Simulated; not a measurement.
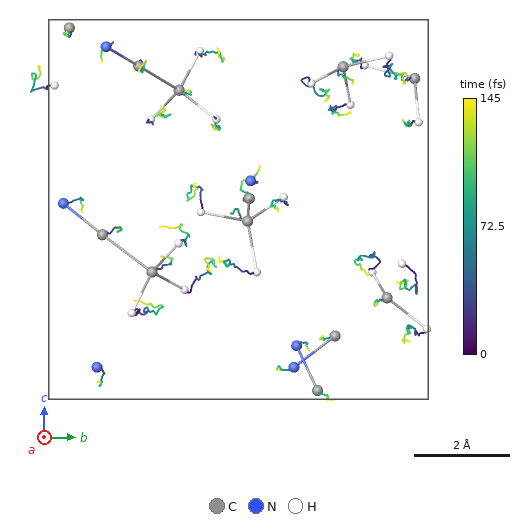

A Born-Oppenheimer molecular dynamics run of a periodic cell with 6 CH3CN at 0.784 g/cm³, 145 fs long. Lines trace each atom's path, coloured by time; spheres stand at the starting positions. Seen along the a axis in the simulation cell.

These are results of DFT PBE-D3(BJ), scalar-relativistic, plane waves, PAW, not measurements. Settings: plane-wave cutoff 420 eV; k-point mesh 1 × 1 × 1; Fermi-Dirac smearing 0.02 eV; low-accuracy preset; Langevin thermostat (NVT); set temperature 350 K; time step 0.5 fs; H given the mass 2.014 u; friction 0.02 per fs.

Input file:
```yaml
accuracy: low
crystal:
  lattice:
    - [8.051748, 0.0, 0.0]
    - [0.0, 8.051748, 0.0]
    - [0.0, 0.0, 8.051748]
  atoms:
    - { symbol: C, position: [0.66323213, 0.27217425, 0.33537749] }
    - { symbol: C, position: [0.5871989, 0.14154088, 0.43364153] }
    - { symbol: "N", position: [0.52747444, 0.03880295, 0.51622386] }
    - { symbol: H, position: [0.75346726, 0.34169258, 0.41071929] }
    - { symbol: H, position: [0.72666159, 0.21880494, 0.2272302] }
    - { symbol: H, position: [0.56819238, 0.35800007, 0.28858954] }
    - { symbol: C, position: [0.25243115, 0.52397715, 0.46940433] }
    - { symbol: C, position: [0.08229388, 0.52830373, 0.52903521] }
    - { symbol: "N", position: [-0.05436581, 0.53168037, 0.5755914] }
    - { symbol: H, position: [0.3273822, 0.61899465, 0.5326893] }
    - { symbol: H, position: [0.30662506, 0.40087614, 0.4932965] }
    - { symbol: H, position: [0.25670085, 0.54795313, 0.33492016] }
    - { symbol: C, position: [0.23174527, 0.96385647, 0.84550802] }
    - { symbol: C, position: [0.31391989, 1.05424886, 0.97849842] }
    - { symbol: "N", position: [0.37978872, 1.12711526, 1.08473362] }
    - { symbol: H, position: [0.21954396, 0.83242189, 0.88021608] }
    - { symbol: H, position: [0.10657324, 1.01565337, 0.82681991] }
    - { symbol: H, position: [0.30432898, 0.97483145, 0.73008033] }
    - { symbol: C, position: [0.68557101, 0.77568965, 0.87620802] }
    - { symbol: C, position: [0.6066833, 0.70820174, 1.02328938] }
    - { symbol: "N", position: [0.54455559, 0.65293019, 1.14132923] }
    - { symbol: H, position: [0.78388518, 0.69171887, 0.83213287] }
    - { symbol: H, position: [0.5945323, 0.7947832, 0.77606017] }
    - { symbol: H, position: [0.74206585, 0.89686557, 0.90481088] }
    - { symbol: C, position: [0.6191858, 0.34364696, 0.81426203] }
    - { symbol: C, position: [0.74886022, 0.23709131, 0.87797292] }
    - { symbol: "N", position: [0.85301588, 0.15094848, 0.92898691] }
    - { symbol: H, position: [0.54924625, 0.39825036, 0.91767413] }
    - { symbol: H, position: [0.67543391, 0.44159256, 0.73748745] }
    - { symbol: H, position: [0.53453954, 0.26947786, 0.73742278] }
    - { symbol: C, position: [0.94279501, 0.89119609, 0.26758906] }
    - { symbol: C, position: [1.00528529, 0.75427773, 0.16714111] }
    - { symbol: "N", position: [1.05542368, 0.64594541, 0.0844353] }
    - { symbol: H, position: [0.83065559, 0.85238113, 0.3347738] }
    - { symbol: H, position: [1.03791868, 0.93074685, 0.35709476] }
    - { symbol: H, position: [0.91359675, 0.9964348, 0.1852546] }
basis:
  ecutwfc: 420.0
kpoints:
  mp_grid: { grid: [1, 1, 1] }
hamiltonian:
  xc: pbe
  dispersion: d3bj
scf:
  occupations: { method: fermi_dirac, width: 0.02 }
  lower_state_search: "off"
md:
  timestep: 0.5
  n_steps: 290
  ensemble: nvt_langevin
  temperature: 350.0
  initial_velocities: maxwell_boltzmann
  seed: 929674
  friction: 0.02
  masses: [{ species: H, mass: 2.014 }]
```

Launched with:
```bash
dft run input.yaml --threads 1 --pin off --max-ram 3072MiB --backend cpu --events-out ev --progress --plain --runs-dir out
```

### How do the atoms move?

In the second half of the run the atoms are, in the root-mean-square, this far from where they began (common drift taken out): H 0.54 Å, N 0.46 Å, C 0.38 Å. The heavy atoms stay within a fraction of a molecule's size of their starting places; so short a run doesn't tell a liquid from a solid. Over the second half the temperature averages 298 K (spread ±49 K). The potential energy still changes at the end, so equilibrium isn't shown. The potential energy in the second half lies on average 31.9 meV per atom above the first frame.

Limits of the set-up: the program's low-accuracy preset was used; masses were changed (H 2.014 u), which shifts the vibrations; the periodic images lie only 8.1 Å apart, so the values are limited by the cell's size.

Run time: the PBE-D3(BJ) dynamics run behind this (36 atoms in its input) took 21 min of wall time on one thread of Arm Neoverse N1, with a peak memory of 0.5 GiB. The host was shared, and the program was a development build.
